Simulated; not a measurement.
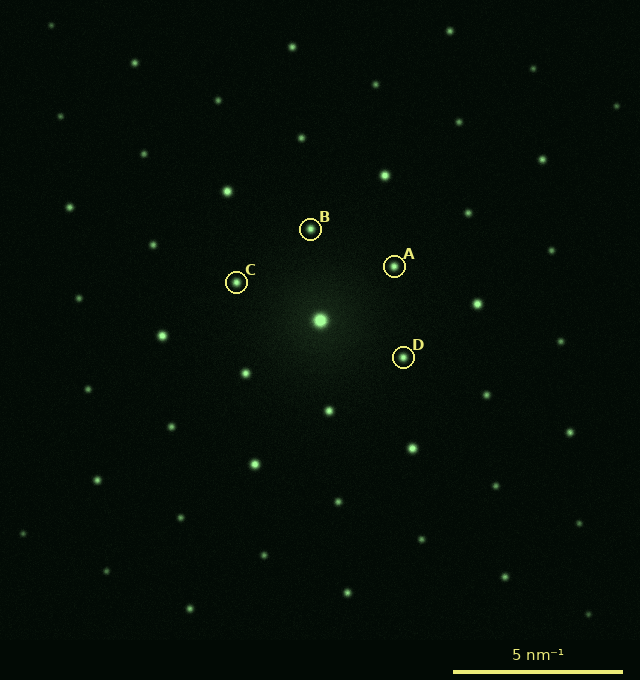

Computed electron diffraction pattern, 80 kV, single scattering only, B = 0.5 Å². The zone axis points towards the electron source and the pattern is seen from the source side.

The sample is MgSe, space group P6_3mc (No. 186), a = 4.257 Å, c = 6.868 Å (hexagonal axes). Structure: the end point of a relaxation with DFT PBE, scalar-relativistic, plane waves, PAW; the starting structure was generated, so it need not be a known form of this composition.

Spot A is indexed -1 0 0 and spot B 0 -1 0.

**Index the other marked spots.**

C = −A + B = 1 -1 0 (d = 3.686 Å). D = A − B = -1 1 0 (d = 3.686 Å).

**Which zone axis is this?**

The cross product of A and B is parallel to [001]; every spot obeys hu + kv + lw = 0.

**What are the spacings of A and B and the angle between them?**

d(A) = 3.686 Å, d(B) = 3.686 Å, and the angle is 60.0°.

Timing: the PBE cell relaxation behind this (4 atoms in its input) took 31 s on one thread of AMD EPYC 7R43 (Zen 3), with a peak memory of 0.49 GiB. The host was shared, and the program was a development build.
